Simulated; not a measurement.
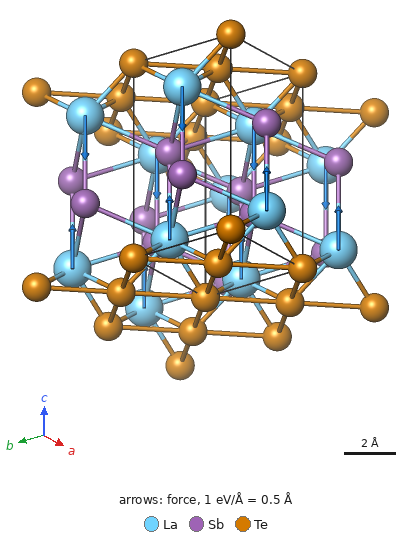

Starting geometry of crystalline LaSbTe (built on the CaClF-129 type type) with the computed forces as blue arrows. The picture is a ball-and-stick view of the cell of the calculation, repeated 2 × 2 × 1 with one cell outlined, seen from a free direction.

The calculation used DFT, PBEsol, plane waves, PAW. (plane-wave cutoff 420 eV; k-point mesh 4 × 4 × 4; occupations fermi dirac; smearing width 0.03 eV; no spin polarisation; cell and atoms relaxed; force threshold 0.01 eV/Å; at most 120 steps)

> What follows when this structure is relaxed?

It isn't relaxed: the largest force vector, on La atoms, is 3.88 eV/Å. The atoms end up moving mostly along the starting forces (cosine between the two patterns 1.00). The largest moves relative to the cell, 0.75 Å, are those of La atoms. Largest moves by element: La 0.75 Å, Sb 0.06 Å. Te stays in place. The drawn cell changes as follows: a = b 4.767 → 4.472 Å (−6.2 %), c 8.414 → 9.024 Å (+7.3 %); the volume changes by −5.6 %. Some distances before and after: La–Sb 3.786 → 3.258 Å, La–Te 2.894 → 3.360 Å, La–Sb 3.629 → 3.250 Å, Te–Te 3.371 → 3.162 Å. Among the angles between lasting bonds that change: La–Sb–La 136.5° → 153.3°, La–Sb–La 111.7° → 103.4°, La–Sb–La 82.1° → 86.9°. The space group stays P4/nmm (No. 129). The energy falls by 543 meV per atom in 6 accepted moves (7 points after the start). The largest force component goes from 3.9 to 0.0065 eV/Å. Pressure: 6.70 GPa at the start and −0.02 GPa at the end. At 1 point the geometry stayed and the basis and grid were re-selected for the new cell (energy shift of 0.2 meV per atom at most each time).

The PBEsol relaxation behind this (6 atoms in its input) took 88 s on 2 threads of AMD EPYC 7R43 (Zen 3), with a peak memory of 0.63 GiB. The command was `dft run input.yaml --threads 2 --pin off --max-ram 2211MiB --backend cpu --events-out ev --progress --plain --runs-dir out`. The host was shared, and the program was a development build.
